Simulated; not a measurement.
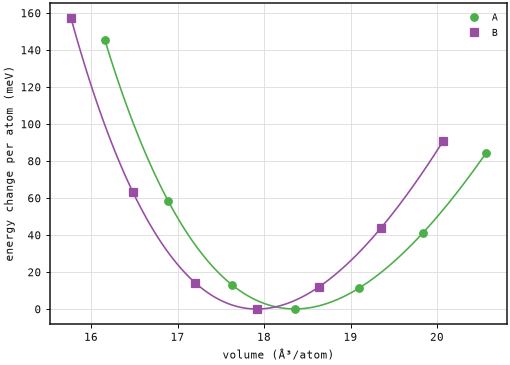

The figure compares two calculations of the energy against volume, each curve from its own zero. The first is for Au, space group P6/mmm (No. 191).

The cell holds 3 atoms.

How it was computed, with an electronic-structure code: plane-wave DFT, scalar-relativistic PAW made under PBE with cores redone for the functional, no dispersion; the given relaxed cell is scaled uniformly, energy at zero smearing counts from the unscaled cell, pressure at the given Fermi-Dirac smearing is positive in compression. Level: PBE, no spin polarisation.

```csv
setting,value
wave cutoff,420 eV
smearing width,0.1 eV
k mesh,9×9×13
```

In the second, the level changes from PBE to r2SCAN, each curve being scaled from that level's own relaxed cell. The second calculation uses wave cutoff 500 eV.

**Which of A and B is the second calculation, and what did the change do?**

B. The equilibrium volume falls from 18.36 to 17.92 Å³/atom (−2.4 %) and the bulk modulus rises from 132 to 146 GPa (+11 %).

V0 and the bulk modulus come from third-order Birch–Murnaghan fits.

Wall times with 3 atoms in the input: PBE equation of state (7 runs), 7.5 to 14 s each; r2SCAN equation of state (7 runs), 17 to 38 s each. They ran on one thread of Intel Xeon Platinum 8259CL (Skylake/Cascade Lake). This isn't a like-for-like benchmark. The hosts were shared, so the times are rough. The program was a development build.
